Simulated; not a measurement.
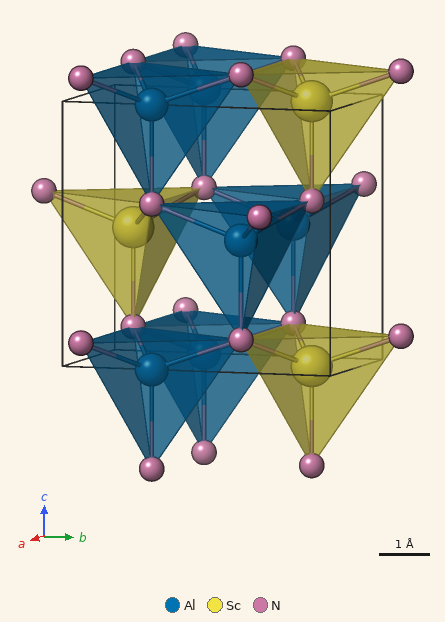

Fig. 1: The input geometry (polyhedral view of the cell of the calculation, seen slightly off an axis; polyhedra are completed across the faces of the cell).

**ScAlN₂: geometry relaxation (part 1 of 3)**

System: ScAlN₂ (8 atoms in the cell).
Method: DFT, PBE, plane waves, PAW, no spin polarisation.

The structure was built on a prototype by a generator; it need not be a known phase.

**Input**
```yaml
crystal:
  lattice:
    - [3.3068928024, 0.0, 0.0]
    - [0.0, 5.727706349, 0.0]
    - [0.0, 0.0, 5.4001559463]
  atoms:
    - { symbol: Al, position: [0.0, 0.3333333333, 0.0] }
    - { symbol: Sc, position: [0.5, 0.8333333333, 0.0] }
    - { symbol: Sc, position: [0.5, 0.1666666667, 0.5] }
    - { symbol: Al, position: [0.0, 0.6666666667, 0.5] }
    - { symbol: "N", position: [0.0, 0.3333333333, 0.625] }
    - { symbol: "N", position: [0.5, 0.8333333333, 0.625] }
    - { symbol: "N", position: [0.5, 0.1666666667, 0.125] }
    - { symbol: "N", position: [0.0, 0.6666666667, 0.125] }
kpoints:
  mp_grid: { grid: [8, 4, 4] }
hamiltonian:
  xc: pbe
scf:
  occupations: { method: fermi_dirac, width: 0.02 }
relax:
  f_tol: 0.005
  cell: {}
```

Command:
```bash
dft run input.yaml --threads 4 --pin off --max-ram 6451MiB --backend cpu --events-out ev --progress --plain --runs-dir out
```

**Output**
```
Engine: dft, x86_64-unknown-linux-gnu
Pseudopotentials: kind: paw
Pseudopotential: Al, paw, valence charge 3, recommended cutoff 420 eV (normal), Al.paw
Pseudopotential: Sc, paw, valence charge 11, recommended cutoff 420 eV (normal), Sc.paw
Pseudopotential: N, paw, valence charge 5, recommended cutoff 420 eV (normal), N.paw
Functional definition: PBE
  parameter kappa = 0.804
  parameter beta = 0.06672455060314922
  exchange = pbe_x(kappa = kappa, mu = beta*pi^2/3)
  correlation = pbe_c(beta = beta)
Crystal: 8 atoms, lattice volume = 102.284 Å³
Basis set: ecut = 420 eV, 1991 PW (Γ), exchange–correlation on 48×80×80 points (8 copies of the dense FFT grid, shifted against one another)
Bands: 32, of which v1, the nominal top of the filled ones, is band 24 counted from 1 (23 counted from 0)
Symmetry: 4 space group operations
Space group: Pmc21 (ITA 26), of the structure as read, at distance tolerance 4.7e-5 Å
k-points: 45 of 128 (time reversal used)
Non-local potential: Al, projectors of the file, l = 0: 2, l = 1: 2, l = 2: 1
Non-local potential: Sc, projectors of the file, l = 0: 3, l = 1: 2, l = 2: 3, l = 3: 1
Non-local potential: N, projectors of the file, l = 0: 2, l = 1: 2, l = 2: 1
PAW form: soft (Blöchl's): semilocal exchange-correlation on the pseudo side does not see the compensation charge
PAW one-centre angular grid: Al, 110 points (default); XC on 64 Gauss nodes
PAW one-centre angular grid: Sc, 590 points (default); XC on 64 Gauss nodes
PAW one-centre angular grid: N, 110 points (default); XC on 64 Gauss nodes
Initial density: superposition of atomic densities (neutral atoms: chi_scale 0, normalization atom), corrected by the library's trained network
Initial wavefunctions: pseudopotential atomic-orbital guess
Functional: x = pbe(κ = 0.804, μ = 0.2195149727645171), c = pbe(β = 0.06672455060314922)
SCF iter   1: F=—  HF=-6893.358547 eV  |F-HF|=—  |Δ(HF+E_count)|=         —  Δρ=2.53e-3  dr2=7.65e-3  ethr=1.77e-3  ⟨swp⟩=6.7  Hψ=6678  notcnv=0  defer=2
preconditioner: auto → Resta (q_TF=auto, 2.405 Å⁻¹)  ε∞=5.7  [insulator: Δε(μ)=3.181 eV  Ē_g=9.553 eV  σ=0.020 eV  W_gap=1.00  n_scr=22 (ndim 8)  ℏωp=20.8 eV  f_vac=0.000  D(μ)=0.00/eV (n_scr^D=0)  ε∞_Penn≈5.7]
SCF iter   2: F=—  HF=-6893.357430 eV  |F-HF|=—  |Δ(HF+E_count)|=   1.12e-3  Δρ=1.19e-3  dr2=9.69e-4  ethr=1.59e-5  ⟨swp⟩=2.2  Hψ=2450  notcnv=0  defer=108
SCF iter   3: F=—  HF=-6893.357570 eV  |F-HF|=—  |Δ(HF+E_count)|=   1.40e-4  Δρ=5.46e-4  dr2=3.00e-4  ethr=2.02e-6  ⟨swp⟩=2.7  Hψ=2039  notcnv=0  defer=108
SCF iter   4: F=—  HF=-6893.357645 eV  |F-HF|=—  |Δ(HF+E_count)|=   7.46e-5  Δρ=1.30e-4  dr2=1.70e-5  ethr=6.24e-7  ⟨swp⟩=2.0  Hψ=1854  notcnv=0  defer=108
SCF iter   5: F=—  HF=-6893.357920 eV  |F-HF|=—  |Δ(HF+E_count)|=   2.76e-4  Δρ=6.56e-5  dr2=5.34e-6  ethr=3.54e-8  ⟨swp⟩=2.0  Hψ=2050  notcnv=0  defer=108
SCF iter   6: F=—  HF=-6893.357920 eV  |F-HF|=—  |Δ(HF+E_count)|=   1.95e-7  Δρ=2.17e-5  dr2=3.77e-7  ethr=1.11e-8  ⟨swp⟩=2.0  Hψ=2004  notcnv=0  defer=108
SCF iter   7: F=-6893.357920 eV  HF=-6893.357920 eV  |F-HF|=1.50e-8  |Δ(HF+E_count)|=   1.54e-7  Δρ=4.86e-6  dr2=2.24e-8  ethr=2.08e-10  ⟨swp⟩=4.0  Hψ=4316  notcnv=0
SCF 1 converged in 7 iterations: F = -6893.357920 eV  dr2 = 2.24e-8
  greatest PAW one-centre occupation: 0.998 electrons in one spin orbital (limit 2), on the Sc atom at site 2 (counted from 0), in its partial waves of l = 0
relax step   1: F+E_penalty+E_count = -6893.35792031 eV  Δ(F+E_penalty+E_count) = +0.000e0 eV  max|allowed force component| = 2.084e0 eV/Å  Δτ_max = 0.0000 Å  P = -0.211 GPa  Ω = 102.284 Å³  (7 SCF iters, dr2 threshold 1.00e-7 eV, accepted)
Crystal: 8 atoms, lattice volume = 102.140 Å³
Basis set: ecut = 420 eV, 1989 PW (Γ), exchange–correlation on 48×80×80 points (8 copies of the dense FFT grid, shifted against one another)
Initial density: handed on by an earlier stage of this run
Initial wavefunctions: those handed on with the density
iter 1 solved again at ethr=1.09e-3 eV; its pass at ethr=3.10e-3 eV (dr2=5.24e-1 eV) is discarded
SCF iter   1: F=—  HF=-6894.247700 eV  |F-HF|=—  |Δ(HF+E_count)|=         —  Δρ=1.59e-2  dr2=5.30e-1  ethr=1.09e-3  ⟨swp⟩=1.2  Hψ=7864  notcnv=0
preconditioner: auto → Resta (q_TF=auto, 2.406 Å⁻¹)  ε∞=5.7  [insulator: Δε(μ)=3.103 eV  Ē_g=9.586 eV  σ=0.020 eV  W_gap=1.00  n_scr=22 (ndim 8)  ℏωp=20.8 eV  f_vac=0.000  D(μ)=0.00/eV (n_scr^D=0)  ε∞_Penn≈5.7]
SCF iter   2: F=—  HF=-6894.138951 eV  |F-HF|=—  |Δ(HF+E_count)|=   1.09e-1  Δρ=6.41e-3  dr2=6.09e-2  ethr=1.09e-3  ⟨swp⟩=2.2  Hψ=2209  notcnv=0
SCF iter   3: F=—  HF=-6894.125404 eV  |F-HF|=—  |Δ(HF+E_count)|=   1.35e-2  Δρ=2.61e-3  dr2=1.09e-2  ethr=1.27e-4  ⟨swp⟩=2.2  Hψ=2366  notcnv=0  defer=8
SCF iter   4: F=—  HF=-6894.123257 eV  |F-HF|=—  |Δ(HF+E_count)|=   2.15e-3  Δρ=6.73e-4  dr2=4.95e-4  ethr=2.28e-5  ⟨swp⟩=2.0  Hψ=2308  notcnv=0  defer=13
SCF iter   5: F=—  HF=-6894.123378 eV  |F-HF|=—  |Δ(HF+E_count)|=   1.21e-4  Δρ=1.99e-4  dr2=4.85e-5  ethr=1.03e-6  ⟨swp⟩=2.0  Hψ=2018  notcnv=0  defer=13
SCF iter   6: F=—  HF=-6894.123384 eV  |F-HF|=—  |Δ(HF+E_count)|=   6.02e-6  Δρ=1.26e-4  dr2=1.77e-5  ethr=1.01e-7  ⟨swp⟩=2.0  Hψ=2122  notcnv=0  defer=13
SCF iter   7: F=-6894.123382 eV  HF=-6894.123382 eV  |F-HF|=3.59e-7  |Δ(HF+E_count)|=   2.36e-6  Δρ=2.64e-5  dr2=5.32e-7  ethr=1.67e-9  ⟨swp⟩=2.9  Hψ=5117  notcnv=0
SCF 2 converged in 7 iterations: F = -6894.123382 eV  dr2 = 5.32e-7
relax step   2: F+E_penalty+E_count = -6894.12338221 eV  Δ(F+E_penalty+E_count) = -7.655e-1 eV  max|allowed force component| = 8.685e-1 eV/Å  Δτ_max = 0.1047 Å  P = -2.995 GPa  Ω = 102.140 Å³  energy of the carried Pulay correction = +3.312e-4 eV  (7 SCF iters, dr2 threshold 8.00e-7 eV, accepted)
Crystal: 8 atoms, lattice volume = 98.655 Å³
Basis set: ecut = 420 eV, 1909 PW (Γ), exchange–correlation on 48×80×80 points (8 copies of the dense FFT grid, shifted against one another)
iter 1 solved again at ethr=7.43e-4 eV; its pass at ethr=3.10e-3 eV (dr2=3.57e-1 eV) is discarded
SCF iter   1: F=—  HF=-6894.389861 eV  |F-HF|=—  |Δ(HF+E_count)|=         —  Δρ=1.59e-2  dr2=3.60e-1  ethr=7.43e-4  ⟨swp⟩=1.2  Hψ=7853  notcnv=0
preconditioner: auto → Resta (q_TF=auto, 2.420 Å⁻¹)  ε∞=5.9  [insulator: Δε(μ)=3.081 eV  Ē_g=9.555 eV  σ=0.020 eV  W_gap=1.00  n_scr=20 (ndim 8)  ℏωp=21.1 eV  f_vac=0.000  D(μ)=0.00/eV (n_scr^D=0)  ε∞_Penn≈5.9]
SCF iter   2: F=—  HF=-6894.317334 eV  |F-HF|=—  |Δ(HF+E_count)|=   7.25e-2  Δρ=5.80e-3  dr2=2.45e-2  ethr=7.43e-4  ⟨swp⟩=2.2  Hψ=2441  notcnv=0  defer=1
SCF iter   3: F=—  HF=-6894.312852 eV  |F-HF|=—  |Δ(HF+E_count)|=   4.48e-3  Δρ=2.73e-3  dr2=6.94e-3  ethr=5.10e-5  ⟨swp⟩=2.1  Hψ=2355  notcnv=0  defer=20
SCF iter   4: F=—  HF=-6894.312062 eV  |F-HF|=—  |Δ(HF+E_count)|=   7.90e-4  Δρ=4.78e-4  dr2=2.21e-4  ethr=1.45e-5  ⟨swp⟩=2.0  Hψ=2299  notcnv=0  defer=20
SCF iter   5: F=—  HF=-6894.312374 eV  |F-HF|=—  |Δ(HF+E_count)|=   3.12e-4  Δρ=2.41e-4  dr2=6.94e-5  ethr=4.60e-7  ⟨swp⟩=2.0  Hψ=2096  notcnv=0  defer=20
SCF iter   6: F=—  HF=-6894.312369 eV  |F-HF|=—  |Δ(HF+E_count)|=   4.72e-6  Δρ=8.53e-5  dr2=6.89e-6  ethr=1.44e-7  ⟨swp⟩=2.0  Hψ=2078  notcnv=0  defer=20
SCF iter   7: F=-6894.312371 eV  HF=-6894.312371 eV  |F-HF|=4.08e-7  |Δ(HF+E_count)|=   1.40e-6  Δρ=2.23e-5  dr2=4.39e-7  ethr=1.67e-9  ⟨swp⟩=4.0  Hψ=4495  notcnv=0
SCF 3 converged in 7 iterations: F = -6894.312371 eV  dr2 = 4.39e-7
relax step   3: F+E_penalty+E_count = -6894.31237104 eV  Δ(F+E_penalty+E_count) = -1.890e-1 eV  max|allowed force component| = 4.367e-1 eV/Å  Δτ_max = 0.0766 Å  P = +1.524 GPa  Ω = 98.655 Å³  energy of the carried Pulay correction = +8.500e-3 eV  (7 SCF iters, dr2 threshold 8.00e-7 eV, accepted)
Crystal: 8 atoms, lattice volume = 98.399 Å³
Basis set: ecut = 420 eV, 1913 PW (Γ), exchange–correlation on 48×80×80 points (8 copies of the dense FFT grid, shifted against one another)
iter 1 solved again at ethr=1.14e-4 eV; its pass at ethr=3.10e-3 eV (dr2=5.48e-2 eV) is discarded
SCF iter   1: F=—  HF=-6894.354580 eV  |F-HF|=—  |Δ(HF+E_count)|=         —  Δρ=7.31e-3  dr2=5.50e-2  ethr=1.14e-4  ⟨swp⟩=1.9  Hψ=7762  notcnv=0
preconditioner: auto → Resta (q_TF=auto, 2.421 Å⁻¹)  ε∞=6.1  [insulator: Δε(μ)=2.954 eV  Ē_g=9.414 eV  σ=0.020 eV  W_gap=1.00  n_scr=20 (ndim 8)  ℏωp=21.2 eV  f_vac=0.000  D(μ)=0.00/eV (n_scr^D=0)  ε∞_Penn≈6.1]
SCF iter   2: F=—  HF=-6894.344644 eV  |F-HF|=—  |Δ(HF+E_count)|=   9.94e-3  Δρ=3.77e-3  dr2=1.38e-2  ethr=1.14e-4  ⟨swp⟩=2.1  Hψ=2154  notcnv=0
SCF iter   3: F=—  HF=-6894.342503 eV  |F-HF|=—  |Δ(HF+E_count)|=   2.14e-3  Δρ=1.65e-3  dr2=2.96e-3  ethr=2.88e-5  ⟨swp⟩=2.0  Hψ=2335  notcnv=0
SCF iter   4: F=—  HF=-6894.342043 eV  |F-HF|=—  |Δ(HF+E_count)|=   4.60e-4  Δρ=3.65e-4  dr2=1.14e-4  ethr=6.16e-6  ⟨swp⟩=2.0  Hψ=2140  notcnv=0
SCF iter   5: F=—  HF=-6894.342255 eV  |F-HF|=—  |Δ(HF+E_count)|=   2.12e-4  Δρ=8.67e-5  dr2=6.39e-6  ethr=2.38e-7  ⟨swp⟩=2.5  Hψ=2122  notcnv=0
SCF iter   6: F=—  HF=-6894.342258 eV  |F-HF|=—  |Δ(HF+E_count)|=   2.77e-6  Δρ=3.74e-5  dr2=1.49e-6  ethr=1.67e-9  ⟨swp⟩=4.0  Hψ=4544  notcnv=0
SCF iter   7: F=-6894.342258 eV  HF=-6894.342258 eV  |F-HF|=2.69e-8  |Δ(HF+E_count)|=   9.22e-9  Δρ=1.38e-5  dr2=1.85e-7  ethr=1.67e-9  ⟨swp⟩=4.0  Hψ=4341  notcnv=0
SCF 4 converged in 7 iterations: F = -6894.342258 eV  dr2 = 1.85e-7
relax step   4: F+E_penalty+E_count = -6894.34225759 eV  Δ(F+E_penalty+E_count) = -2.989e-2 eV  max|allowed force component| = 1.491e-1 eV/Å  Δτ_max = 0.0611 Å  P = +0.750 GPa  Ω = 98.399 Å³  energy of the carried Pulay correction = +9.113e-3 eV  (7 SCF iters, dr2 threshold 8.00e-7 eV, accepted)
Crystal: 8 atoms, lattice volume = 99.095 Å³
Basis set: ecut = 420 eV, 1929 PW (Γ), exchange–correlation on 48×80×80 points (8 copies of the dense FFT grid, shifted against one another)
iter 1 solved again at ethr=1.52e-5 eV; its pass at ethr=3.10e-3 eV (dr2=7.29e-3 eV) is discarded
SCF iter   1: F=—  HF=-6894.348500 eV  |F-HF|=—  |Δ(HF+E_count)|=         —  Δρ=2.48e-3  dr2=7.29e-3  ethr=1.52e-5  ⟨swp⟩=2.0  Hψ=7379  notcnv=0
preconditioner: auto → Resta (q_TF=auto, 2.418 Å⁻¹)  ε∞=6.1  [insulator: Δε(μ)=2.950 eV  Ē_g=9.376 eV  σ=0.020 eV  W_gap=1.00  n_scr=20 (ndim 8)  ℏωp=21.1 eV  f_vac=0.000  D(μ)=0.00/eV (n_scr^D=0)  ε∞_Penn≈6.1]
SCF iter   2: F=—  HF=-6894.347068 eV  |F-HF|=—  |Δ(HF+E_count)|=   1.43e-3  Δρ=1.02e-3  dr2=1.22e-3  ethr=1.52e-5  ⟨swp⟩=2.0  Hψ=2407  notcnv=0
SCF iter   3: F=—  HF=-6894.346866 eV  |F-HF|=—  |Δ(HF+E_count)|=   2.02e-4  Δρ=5.30e-4  dr2=3.57e-4  ethr=2.55e-6  ⟨swp⟩=2.3  Hψ=1967  notcnv=0
SCF iter   4: F=—  HF=-6894.347005 eV  |F-HF|=—  |Δ(HF+E_count)|=   1.39e-4  Δρ=8.04e-5  dr2=6.82e-6  ethr=7.44e-7  ⟨swp⟩=2.0  Hψ=1980  notcnv=0
SCF iter   5: F=—  HF=-6894.347007 eV  |F-HF|=—  |Δ(HF+E_count)|=   1.90e-6  Δρ=3.07e-5  dr2=1.03e-6  ethr=1.67e-9  ⟨swp⟩=4.0  Hψ=4499  notcnv=0
SCF iter   6: F=-6894.347007 eV  HF=-6894.347007 eV  |F-HF|=2.84e-7  |Δ(HF+E_count)|=   2.82e-7  Δρ=2.07e-5  dr2=4.32e-7  ethr=1.67e-9  ⟨swp⟩=4.0  Hψ=4268  notcnv=0
SCF 5 converged in 6 iterations: F = -6894.347007 eV  dr2 = 4.32e-7
relax step   5: F+E_penalty+E_count = -6894.34700716 eV  Δ(F+E_penalty+E_count) = -4.750e-3 eV  max|allowed force component| = 4.569e-2 eV/Å  Δτ_max = 0.0195 Å  P = -0.238 GPa  Ω = 99.095 Å³  energy of the carried Pulay correction = +7.454e-3 eV  (6 SCF iters, dr2 threshold 8.00e-7 eV, accepted)
Crystal: 8 atoms, lattice volume = 99.064 Å³
Basis set: ecut = 420 eV, 1933 PW (Γ), exchange–correlation on 48×80×80 points (8 copies of the dense FFT grid, shifted against one another)
iter 1 solved again at ethr=8.77e-7 eV; its pass at ethr=3.10e-3 eV (dr2=4.21e-4 eV) is discarded
SCF iter   1: F=—  HF=-6894.347437 eV  |F-HF|=—  |Δ(HF+E_count)|=         —  Δρ=7.58e-4  dr2=4.33e-4  ethr=8.77e-7  ⟨swp⟩=2.0  Hψ=7406  notcnv=0
preconditioner: auto → Resta (q_TF=auto, 2.418 Å⁻¹)  ε∞=6.0  [insulator: Δε(μ)=2.979 eV  Ē_g=9.392 eV  σ=0.020 eV  W_gap=1.00  n_scr=20 (ndim 8)  ℏωp=21.1 eV  f_vac=0.000  D(μ)=0.00/eV (n_scr^D=0)  ε∞_Penn≈6.0]
SCF iter   2: F=—  HF=-6894.347372 eV  |F-HF|=—  |Δ(HF+E_count)|=   6.48e-5  Δρ=3.65e-4  dr2=7.60e-5  ethr=8.77e-7  ⟨swp⟩=2.1  Hψ=2030  notcnv=0
SCF iter   3: F=—  HF=-6894.347566 eV  |F-HF|=—  |Δ(HF+E_count)|=   1.94e-4  Δρ=1.64e-4  dr2=2.03e-5  ethr=1.58e-7  ⟨swp⟩=2.3  Hψ=2213  notcnv=0
SCF iter   4: F=—  HF=-6894.347566 eV  |F-HF|=—  |Δ(HF+E_count)|=   5.19e-7  Δρ=3.09e-5  dr2=9.98e-7  ethr=4.23e-8  ⟨swp⟩=2.2  Hψ=1995  notcnv=0
SCF iter   5: F=-6894.347567 eV  HF=-6894.347567 eV  |F-HF|=1.74e-8  |Δ(HF+E_count)|=   2.63e-7  Δρ=8.64e-6  dr2=5.95e-8  ethr=7.17e-10  ⟨swp⟩=4.0  Hψ=4244  notcnv=0
SCF 6 converged in 5 iterations: F = -6894.347567 eV  dr2 = 5.95e-8
relax step   6: F+E_penalty+E_count = -6894.34756673 eV  Δ(F+E_penalty+E_count) = -5.596e-4 eV  max|allowed force component| = 1.201e-2 eV/Å  Δτ_max = 0.0057 Å  P = -0.037 GPa  Ω = 99.064 Å³  energy of the carried Pulay correction = +7.527e-3 eV  (5 SCF iters, dr2 threshold 3.44e-7 eV, accepted)
Crystal: 8 atoms, lattice volume = 99.035 Å³
iter 1 solved again at ethr=4.10e-8 eV; its pass at ethr=3.10e-3 eV (dr2=1.97e-5 eV) is discarded
SCF iter   1: F=—  HF=-6894.347463 eV  |F-HF|=—  |Δ(HF+E_count)|=         —  Δρ=1.24e-4  dr2=1.99e-5  ethr=4.10e-8  ⟨swp⟩=1.2  Hψ=5914  notcnv=0
preconditioner: auto → Resta (q_TF=auto, 2.418 Å⁻¹)  ε∞=6.1  [insulator: Δε(μ)=2.974 eV  Ē_g=9.390 eV  σ=0.020 eV  W_gap=1.00  n_scr=20 (ndim 8)  ℏωp=21.1 eV  f_vac=0.000  D(μ)=0.00/eV (n_scr^D=0)  ε∞_Penn≈6.1]
SCF iter   2: F=—  HF=-6894.347658 eV  |F-HF|=—  |Δ(HF+E_count)|=   1.95e-4  Δρ=4.86e-5  dr2=2.68e-6  ethr=4.10e-8  ⟨swp⟩=2.0  Hψ=1975  notcnv=0
SCF iter   3: F=—  HF=-6894.347656 eV  |F-HF|=—  |Δ(HF+E_count)|=   2.35e-6  Δρ=2.22e-5  dr2=5.49e-7  ethr=5.58e-9  ⟨swp⟩=2.0  Hψ=1927  notcnv=0
SCF iter   4: F=—  HF=-6894.347656 eV  |F-HF|=—  |Δ(HF+E_count)|=   7.91e-8  Δρ=5.04e-6  dr2=2.42e-8  ethr=1.14e-9  ⟨swp⟩=2.0  Hψ=1973  notcnv=0
SCF iter   5: F=-6894.347656 eV  HF=-6894.347656 eV  |F-HF|=5.95e-10  |Δ(HF+E_count)|=   5.85e-9  Δρ=1.18e-6  dr2=1.70e-9  ethr=1.88e-11  ⟨swp⟩=4.0  Hψ=4135  notcnv=0
SCF 7 converged in 5 iterations: F = -6894.347656 eV  dr2 = 1.70e-9
relax step   7: F+E_penalty+E_count = -6894.34765588 eV  Δ(F+E_penalty+E_count) = -8.915e-5 eV  max|allowed force component| = 1.633e-3 eV/Å  Δτ_max = 0.0007 Å  P = +0.002 GPa  Ω = 99.035 Å³  energy of the carried Pulay correction = +7.597e-3 eV  (5 SCF iters, dr2 threshold 9.01e-9 eV, accepted)
Basis set: ecut = 420 eV, 1933 PW (Γ), exchange–correlation on 48×80×72 points (8 copies of the dense FFT grid, shifted against one another)
Initial wavefunctions: pseudopotential atomic-orbital guess (no wavefunctions were taken with the density)
iter 1 solved again at ethr=9.20e-8 eV; its pass at ethr=3.10e-3 eV (dr2=4.42e-5 eV) is discarded
SCF iter   1: F=—  HF=-6894.347761 eV  |F-HF|=—  |Δ(HF+E_count)|=         —  Δρ=2.77e-4  dr2=6.89e-6  ethr=9.20e-8  ⟨swp⟩=2.7  Hψ=9829  notcnv=0
SCF iter   2: F=—  HF=-6894.347810 eV  |F-HF|=—  |Δ(HF+E_count)|=   4.89e-5  Δρ=1.45e-4  dr2=1.88e-6  ethr=1.43e-8  ⟨swp⟩=2.0  Hψ=2149  notcnv=0
SCF iter   3: F=—  HF=-6894.347825 eV  |F-HF|=—  |Δ(HF+E_count)|=   1.45e-5  Δρ=8.40e-6  dr2=5.19e-8  ethr=3.93e-9  ⟨swp⟩=2.0  Hψ=2160  notcnv=0
SCF iter   4: F=—  HF=-6894.347825 eV  |F-HF|=—  |Δ(HF+E_count)|=   1.01e-8  Δρ=3.09e-6  dr2=4.39e-9  ethr=1.08e-10  ⟨swp⟩=2.0  Hψ=2083  notcnv=0
SCF iter   5: F=—  HF=-6894.347825 eV  |F-HF|=—  |Δ(HF+E_count)|=   3.09e-9  Δρ=1.24e-6  dr2=7.10e-10  ethr=9.14e-12  ⟨swp⟩=2.0  Hψ=2063  notcnv=0
SCF iter   6: F=—  HF=-6894.347825 eV  |F-HF|=—  |Δ(HF+E_count)|=  7.15e-10  Δρ=3.61e-7  dr2=9.34e-11  ethr=1.48e-12  ⟨swp⟩=2.9  Hψ=2441  notcnv=0
SCF iter   7: F=-6894.347825 eV  HF=-6894.347825 eV  |F-HF|=2.73e-12  |Δ(HF+E_count)|=  4.73e-11  Δρ=1.10e-7  dr2=1.38e-11  ethr=1.00e-12  ⟨swp⟩=4.0  Hψ=4150  notcnv=0
SCF 8 converged in 7 iterations: F = -6894.347825 eV  dr2 = 1.38e-11
relax step   8: F+E_penalty+E_count = -6894.34782487 eV  Δ(F+E_penalty+E_count) = -1.690e-4 eV  max|allowed force component| = 1.864e-3 eV/Å  Δτ_max = 0.0000 Å  P = -0.007 GPa  Ω = 99.035 Å³  stress off target by 2.17e-1 GPa  SCF on the basis re-selected at this cell (its energy is not comparable with the rows above)  (7 SCF iters)
basis re-selected at this cell: Δ(F+E_penalty+E_count) = -1.690e-4 eV, ΔP = -0.009 GPa vs the last step (what re-selecting the basis moved, of the pressure what is left beyond the Pulay correction that the steps carried, after the strain that the cell walked since its last selection, with what the two solves' SCF thresholds leave and, on support functions, any second-order correction that the steps lacked; it is no measure of the basis error at this ecutwfc). The dense FFT grid was sized anew with the basis: this SCF ran on 24×40×36 points, the steps before it on 24×40×40, so part of this shift can come from that change (see relax.cell in the input reference). This SCF's stress stands 2.17e-1 GPa from its target on what of the cell is left free (relax.cell.stress_tol is 5.00e-2 GPa) and its largest allowed force component is 1.86e-3 eV/Å (relax.f_tol is 5.00e-3 eV/Å): not within both, so this SCF does not close the relaxation
Crystal: 8 atoms, lattice volume = 98.933 Å³
Basis set: ecut = 420 eV, 1929 PW (Γ), exchange–correlation on 48×80×72 points (8 copies of the dense FFT grid, shifted against one another)
iter 1 solved again at ethr=9.48e-7 eV; its pass at ethr=3.10e-3 eV (dr2=4.55e-4 eV) is discarded
```

Time and hardware: the PBE relaxation behind this (8 atoms in its input) needed 28 s of wall time on 4 threads of Intel Xeon Platinum 8488C (Sapphire Rapids), with a peak memory of 0.52 GiB. The host was shared, so the time is rough. The program was a development build.
